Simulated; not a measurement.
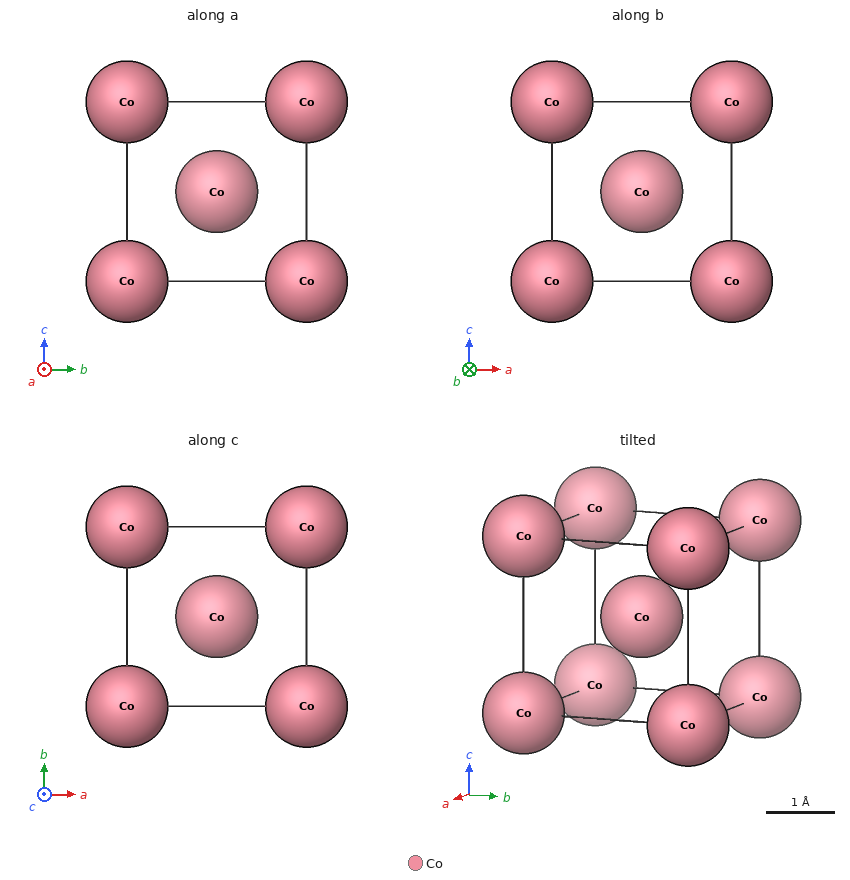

Shown here is a spheres-only view of the crystal, taken along the a axis, along the b axis, along the c axis and slightly off an axis. The conventional unit cell is outlined; an atom on or near a face, edge or corner is repeated at each equivalent position.

Lattice parameters: a = 2.672 Å, b = 2.672 Å, c = 2.672 Å, α = 90.00°, β = 90.00°, γ = 90.00°. Put a along x and b in the xy plane.

Q: Reconstruct the structure as a POSCAR file.

A:
```
Co
1.0
     2.672    0.000    0.000
     0.000    2.672    0.000
     0.000    0.000    2.672
Co
2
Direct
  0.0000 0.0000 0.0000
  0.5000 0.5000 0.5000
```

Starting structure: a structure type filled with this element by a generator (whether the element takes this form wasn't checked). Earlier steps of the study may have refined or changed the cell and positions. It was run through an electronic-structure code as a DFT input.

At this level of theory the cell isn't at rest (compressed, at 38 GPa), so its distances can differ from those at equilibrium, the more so the softer the solid.

Cost: the RPBE equation of state behind this took 1.4 s (wall time) on 2 threads of Arm Neoverse V1. Launch command: `dft run input.yaml --threads 2 --pin off --max-ram 5120MiB --backend cpu --events-out ev --progress --plain --runs-dir out`. The host was shared, so the time is rough. The program was a development build.
